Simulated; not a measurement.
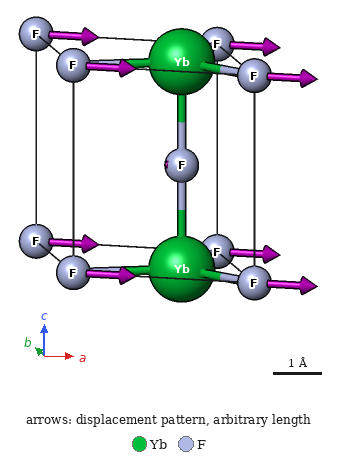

Lattice vibrations of a crystal of YbF2 (a generated structure), space group P-6m2 (No. 187), at the zone centre. The optical levels lie at 25 (×2), 151, 268 (×2), 379 cm⁻¹. One mode is drawn. Displacements are drawn as purple arrows; their common scale and sign are arbitrary. A ball-and-stick model of the cell of the calculation, seen slightly off an axis.

Computed with an electronic-structure code, DFT PBE, scalar-relativistic, plane waves, PAW. Settings: plane-wave cutoff 420 eV; k-point mesh 15 × 15 × 10; occupations fermi dirac; smearing width 0.15 eV; no spin polarisation.

The frequencies depend somewhat on the k-mesh and the smearing.

### To which level does it belong?

The level at 268 cm⁻¹. This is the E′ mode (doubly degenerate; one member of the set is drawn), optical level 3 of 4, counted from below, infrared- and Raman-active by symmetry. The F (1a) sublattice moves against the Yb and F (1f) sublattices, along a; it stretches the F–Yb bonds (2.32 Å); the kinetic energy is shared as F 92 %, Yb 8 %. In this calculation the crystal has no gap, so free carriers would screen its infrared response.

Limits of the set-up: 4f states are treated without a Hubbard U.

Time and hardware: the PBE phonon run behind this took 4.2 min on one thread of Intel Xeon Platinum 8488C (Sapphire Rapids), with a peak memory of 1.7 GiB. Launch command: `dft run input.yaml --threads 1 --pin off --max-ram 2560MiB --backend cpu --events-out ev --progress --plain --runs-dir out`. The host was shared with other jobs. The program was a development build.
